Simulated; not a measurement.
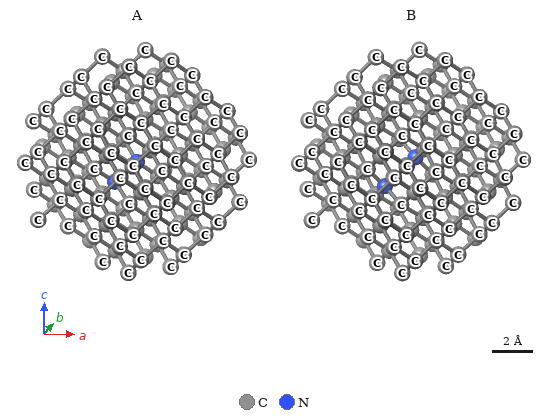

Two geometries of a defect cell of composition C$_{62}$N$_{2}$, drawn at one scale. One is the start of a relaxation, the other its converged end. The picture is a ball-and-stick view of the atoms within 5.8 Å of the atom that moves most (axes of the cell of the calculation (origin shifted)), seen slightly off an axis.

Method: DFT, PBEsol, PAW, plane waves. Set-up: plane-wave cutoff 420 eV; k-point mesh 1 × 1 × 1; mesh shifted by (0.25, 0.25, 0.25); no spin polarisation; atoms relaxed in a fixed cell; force threshold 0.03 eV/Å; at most 80 steps.

### Which of the two is the end point?

Structure B is the relaxed one. Over 7 geometry steps the energy falls by 6.875 eV per cell of the calculation. The largest force component goes from 4.4 to 0.0049 eV/Å. An N atom moves most: 0.34 Å along [1 1 1]. Largest moves by element: N 0.34 Å, C 0.13 Å. The cell stays as it was. Near-neighbour distances that change, for instance: N–N 1.532 → 2.196 Å, C–N 1.603 → 1.438 Å, C–N 1.575 → 1.437 Å, C–C 1.452 → 1.554 Å. Near contacts open: N–N (1.53 → 2.20 Å). Bond angles that change, for instance: C–C–N 110.8° → 101.8°, C–N–C 109.1° → 117.1°, C–C–N 109.6° → 101.9°. The run took 17 s on 7 threads of Arm Neoverse-V2, peak memory 0.83 GiB.

Limits of the set-up: the periodic images lie only 7.1 Å apart, so the values are limited by the cell's size.
